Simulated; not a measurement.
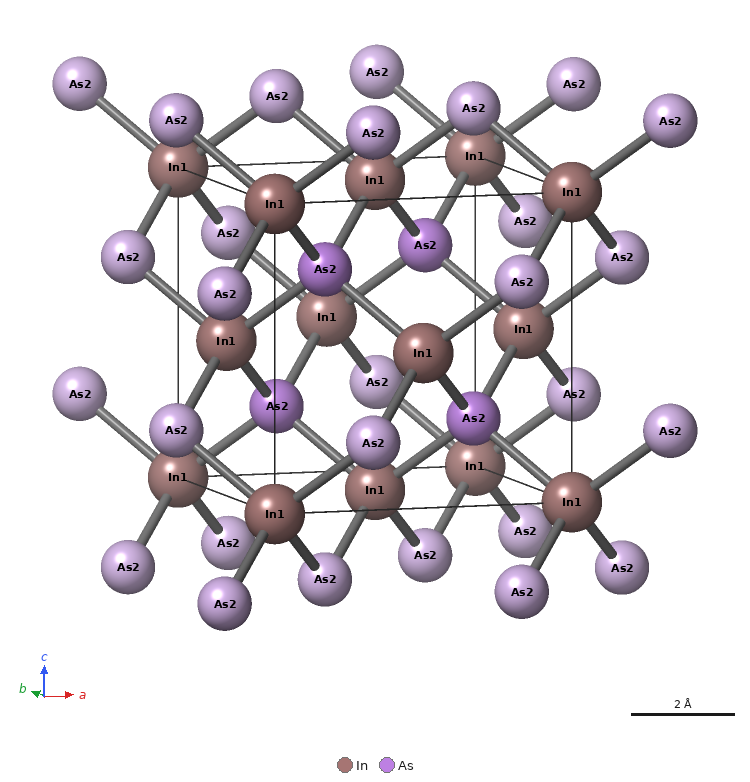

**Figure 1.** The structure as given in the input (ball-and-stick view of the cell 4 times as large as that of the calculation, set on its symmetry axes, seen slightly off an axis; neighbours outside the cell are drawn fainter; atoms are numbered from 1 in the order of the input).

# Two runs on InAs

System: InAs (F-43m, 2 atoms in the cell).
Method of run A: DFT r2SCAN, scalar-relativistic, plane waves, PAW, no spin polarisation.

The structure was built on a prototype by a generator; it need not be a known phase. Text and figures count atoms from 1; the logs count them from 0 in places.

Input, run A:
```yaml
crystal:
  lattice:
    - [0.0, 3.0438898048, 3.0438898048]
    - [3.0438898048, 0.0, 3.0438898048]
    - [3.0438898048, 3.0438898048, 0.0]
  atoms:
    - { symbol: In, position: [0.0, 0.0, 0.0] }
    - { symbol: As, position: [0.25, 0.25, 0.25] }
basis:
  ecutwfc: 500
kpoints:
  mp_grid: { grid: [12, 12, 12] }
  band_path:
    path:
      - [0.0, 0.0, 0.0]
      - [-0.5, -0.5, 0.0]
      - [-0.375, -0.375, 0.25]
      - [-0.375, 0.0, 0.375]
      - [0.0, 0.0, 0.5]
      - [-0.5, -0.25, 0.25]
    npoints: 1
hamiltonian:
  xc: r2scan
scf:
  occupations: { method: gaussian, width: 0.1 }
  n_extra_bands: 4
output:
  forces: true
  stress: true
  eigenvalues: true
```

Command:
```bash
dft run input.yaml --threads 1 --pin off --max-ram 2560MiB --backend cpu --events-out ev --progress --plain --runs-dir out
```

Hardware: 1 thread of Intel Xeon @ 2.70GHz, 189 GiB of memory available, shared host.

Output, shortened to warnings, some set-up lines, iterations and results (run A):
```
Basis set: ecut = 500 eV, 1459 PW (Γ), exchange–correlation on 128×128×128 points (64 copies of the dense FFT grid, shifted against one another)
Symmetry: 24 space group operations
k-points: 72 of 1728 (time reversal used)
Initial density: superposition of atomic densities (neutral atoms: chi_scale 0, normalization atom), corrected by the library's trained network
[...]
SCF iter   1: F=—  HF=-10477.171620 eV  |F-HF|=—  |Δ(HF+E_count)|=         —  Δρ=5.97e-3  dr2=1.14e-2  dr2_τ=7.80e-3  ethr=1.77e-3  ⟨swp⟩=5.5  Hψ=6515  notcnv=0
SCF iter   2: F=—  HF=-10477.178251 eV  |F-HF|=—  |Δ(HF+E_count)|=   6.63e-3  Δρ=2.77e-3  dr2=2.81e-3  dr2_τ=8.40e-5  ethr=4.07e-5  ⟨swp⟩=2.0  Hψ=3156  notcnv=0
SCF iter   3: F=—  HF=-10477.178370 eV  |F-HF|=—  |Δ(HF+E_count)|=   1.19e-4  Δρ=6.63e-4  dr2=2.36e-4  dr2_τ=5.86e-6  ethr=1.00e-5  ⟨swp⟩=2.0  Hψ=1656  notcnv=0
SCF iter   4: F=—  HF=-10477.178427 eV  |F-HF|=—  |Δ(HF+E_count)|=   5.71e-5  Δρ=2.55e-4  dr2=4.55e-5  dr2_τ=9.06e-7  ethr=8.43e-7  ⟨swp⟩=2.0  Hψ=2305  notcnv=0
SCF iter   5: F=—  HF=-10477.178418 eV  |F-HF|=—  |Δ(HF+E_count)|=   9.39e-6  Δρ=6.33e-5  dr2=1.09e-6  dr2_τ=4.83e-8  ethr=1.62e-7  ⟨swp⟩=2.0  Hψ=2260  notcnv=0
SCF iter   6: F=-10477.178420 eV  HF=-10477.178420 eV  |F-HF|=2.79e-8  |Δ(HF+E_count)|=   2.02e-6  Δρ=1.07e-5  dr2=2.91e-8  dr2_τ=2.25e-9  ethr=3.57e-10  ⟨swp⟩=4.3  Hψ=6401  …
SCF 1 converged in 6 iterations: F = -10477.178420 eV  dr2 = 2.91e-8
NSCF: frozen V_eff on 6 k-points
SCF converged after 6 iterations
Free energy (F): -10477.178420 eV
Harris-Foulkes:  -10477.178420 eV  (|F-HF|=2.79e-8)
Internal energy: -10477.178338 eV  (E = F + TS)
E sigma→0 (E₀):  -10477.178379 eV
Entropy (-TS):   -0.000082 eV (-0.041 meV/atom)
Fermi energy:    7.447770 eV
--- Per-component energies (eV) ---
  E_band       = -336.893976
  E_kinetic    = 346.268551
  E_local      = -3305.396263  (includes V_loc(G=0)·N_el)
  E_nonlocal   = -302.028246
  E_hartree    = 1598.683562
  E_xc         = -274.848070
  E_vxc        = -190.641744  (∫ρ·V_xc dr)
  E_paw        = -6033.066791  (= ΣΔE_a)
  E_vpaw       = -94.229379  (= ΣTr[D̂ρ^β])
  E_aug_tail   = 0.000001  (compensation charges beyond the density's cutoff)
  E_vtau       = 11.761040  (kinetic-family band-sum trace: ∫τ·v_τ [+ j·A + Jᵃ·Aᵃ] dr)
  E_ewald      = -2506.299220
  E_core_change = -0.491862  (= ΣΔE_core)
  E_smearing   = -0.000082  (= −TS)
  E_closure    = -0.000000  (closes the sum)
  Σ components = -10477.178420   (vs F -10477.178420, Δ=0.00e0)
--- Forces (eV/Å), atoms counted from 1 ---
  atom   1  In     0.00000000    -0.00000000    -0.00000000
  atom   2  As    -0.00000000     0.00000000     0.00000000
  max |Σ_I F_I| component: 1.71e-16 eV/Å
--- Stress (GPa, compression-positive) ---
        0.620555      -0.000000       0.000000
       -0.000000       0.620555       0.000000
       -0.000000       0.000000       0.620555
  P = ⅓ Tr σ = 0.6206 GPa (6.206 kbar)
```

The input of run B differs as follows (lines with − go, lines with + come):
```diff
-  ecutwfc: 500
+  ecutwfc: 420
-  xc: r2scan
+  xc: pbesol
```

What does this change do to the results?

The total energies belong to different methods, so their difference says nothing on which is more stable or more accurate. The pressure goes from 0.62 to −0.02 GPa. The functional changes from r2SCAN to PBEsol. The number of SCF iterations is the same. The plane waves at Γ go from 1459 to 1067. On the same kind of shared host run B took about 0.38 times as long.

Output, shortened to warnings, some set-up lines, iterations and results (run B):
```
Basis set: ecut = 420 eV, 1067 PW (Γ), exchange–correlation on 60×60×60 points (8 copies of the dense FFT grid, shifted against one another)
Symmetry: 24 space group operations
k-points: 72 of 1728 (time reversal used)
Initial density: superposition of atomic densities (neutral atoms: chi_scale 0, normalization atom), corrected by the library's trained network
[...]
SCF iter   1: F=—  HF=-10338.836210 eV  |F-HF|=—  |Δ(HF+E_count)|=         —  Δρ=4.47e-3  dr2=1.97e-2  ethr=1.77e-3  ⟨swp⟩=5.6  Hψ=6244  notcnv=0
SCF iter   2: F=—  HF=-10338.828743 eV  |F-HF|=—  |Δ(HF+E_count)|=   7.47e-3  Δρ=1.49e-3  dr2=1.10e-3  ethr=7.03e-5  ⟨swp⟩=2.0  Hψ=2404  notcnv=0
SCF iter   3: F=—  HF=-10338.828560 eV  |F-HF|=—  |Δ(HF+E_count)|=   1.83e-4  Δρ=4.93e-4  dr2=1.52e-4  ethr=3.95e-6  ⟨swp⟩=2.0  Hψ=2305  notcnv=0
SCF iter   4: F=—  HF=-10338.828591 eV  |F-HF|=—  |Δ(HF+E_count)|=   3.11e-5  Δρ=2.08e-4  dr2=1.58e-5  ethr=5.42e-7  ⟨swp⟩=2.0  Hψ=1563  notcnv=0
SCF iter   5: F=—  HF=-10338.828603 eV  |F-HF|=—  |Δ(HF+E_count)|=   1.25e-5  Δρ=1.80e-5  dr2=1.20e-7  ethr=5.63e-8  ⟨swp⟩=2.0  Hψ=1558  notcnv=0
SCF iter   6: F=-10338.828603 eV  HF=-10338.828603 eV  |F-HF|=1.08e-8  |Δ(HF+E_count)|=   4.31e-8  Δρ=4.93e-6  dr2=9.17e-9  ethr=3.57e-10  ⟨swp⟩=5.5  Hψ=5612  notcnv=0
SCF 1 converged in 6 iterations: F = -10338.828603 eV  dr2 = 9.17e-9
NSCF: frozen V_eff on 6 k-points
SCF converged after 6 iterations
Free energy (F): -10338.828603 eV
Harris-Foulkes:  -10338.828603 eV  (|F-HF|=1.08e-8)
Internal energy: -10338.828450 eV  (E = F + TS)
E sigma→0 (E₀):  -10338.828527 eV
Entropy (-TS):   -0.000153 eV (-0.077 meV/atom)
Fermi energy:    7.501848 eV
--- Per-component energies (eV) ---
  E_band       = -322.133100
  E_kinetic    = 346.678201
  E_local      = -3304.735393  (includes V_loc(G=0)·N_el)
  E_nonlocal   = -299.781015
  E_hartree    = 1593.585001
  E_xc         = -291.823744
  E_vxc        = -178.735810  (∫ρ·V_xc dr)
  E_paw        = -5877.654645  (= ΣΔE_a)
  E_vpaw       = -72.723969  (= ΣTr[D̂ρ^β])
  E_aug_tail   = 0.000034  (compensation charges beyond the density's cutoff)
  E_ewald      = -2506.299220
  E_core_change = 1.202331  (= ΣΔE_core)
  E_smearing   = -0.000153  (= −TS)
  E_closure    = 0.000000  (closes the sum)
  Σ components = -10338.828603   (vs F -10338.828603, Δ=0.00e0)
--- Forces (eV/Å), atoms counted from 1 ---
  atom   1  In     0.00000000    -0.00000000    -0.00000000
  atom   2  As    -0.00000000     0.00000000     0.00000000
  max |Σ_I F_I| component: 2.17e-16 eV/Å
--- Stress (GPa, compression-positive) ---
       -0.021702      -0.000000      -0.000000
        0.000000      -0.021702       0.000000
       -0.000000       0.000000      -0.021702
  P = ⅓ Tr σ = -0.0217 GPa (-0.217 kbar)
```

The two runs side by side:

| quantity | run A | run B |
| --- | --- | --- |
| outcome | converged | converged |
| free energy per atom (eV) | −5238.5892 | −5169.4143 |
| pressure (GPa) | 0.62 | −0.02 |
| largest force (eV/Å) | 0.000 | 0.000 |
| SCF iterations | 6 | 6 |
| irreducible k-points | 72 | 72 |
| plane waves at Γ | 1459 | 1067 |
| wall time (shared host) | 18 s | 6.8 s |
